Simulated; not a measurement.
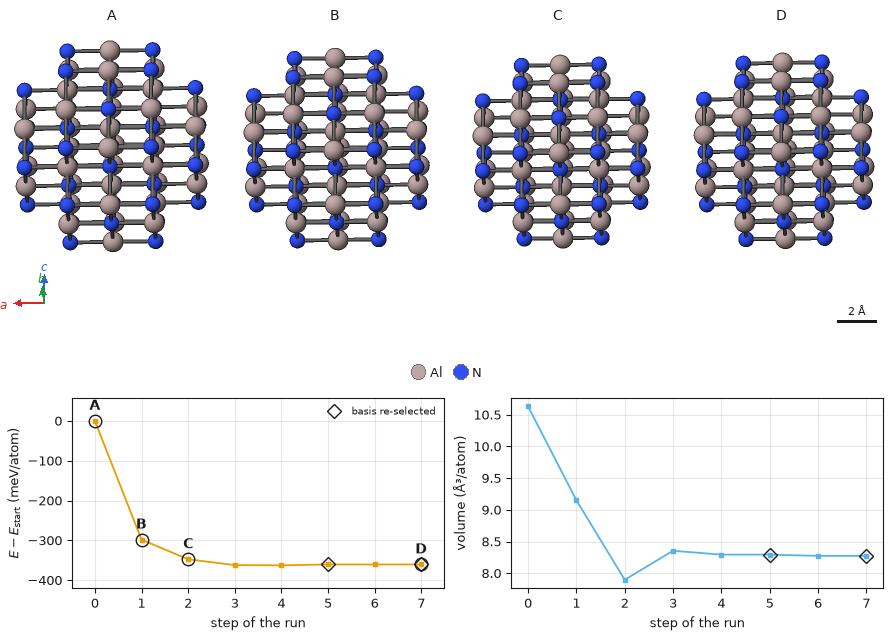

Frames of a relaxation of solid AlN (built on the LiH-225 type type), marked on the history of the run. A ball-and-stick model of the conventional cell (4 times the calculation's cell), seen from a free direction. Lengths and directions refer to the drawn axes.

Method: DFT, PBEsol, plane waves, PAW. Settings: plane-wave cutoff 420 eV; k-point mesh 8 × 8 × 8; occupations fermi dirac; smearing width 0.03 eV; no spin polarisation; cell and atoms relaxed; force threshold 0.01 eV/Å; at most 120 steps.

**What happens along the run?**

Over 5 accepted moves (7 points after the start) the energy falls by 360 meV per atom. All forces vanish by symmetry, so only the cell relaxes. Pressure: −39.58 GPa at the start and 0.00 GPa at the end. At 2 points the geometry stayed and the basis and grid were re-selected for the new cell (energy shift of 2.3 meV per atom at most each time). No atom moves by more than 0.005 Å relative to the cell. The volume changes by −22.2 %, with a = b = c 4.398 → 4.045 Å (−8.0 %). Some distances before and after: Al–N 2.199 → 2.023 Å. The space group stays Fm-3m (No. 225). The run took 2 s on 2 threads of AMD EPYC 7R13 Processor (Zen 3) (shared host), peak memory 0.42 GiB. Energy changes below include the shifts from bases selected anew. From step 0 to 1: volume −13.9 %, energy −298 meV per atom. From step 1 to 2: volume −13.7 %, energy −49.3 meV per atom. From step 2 to 7: volume +4.8 %, energy −13.0 meV per atom.
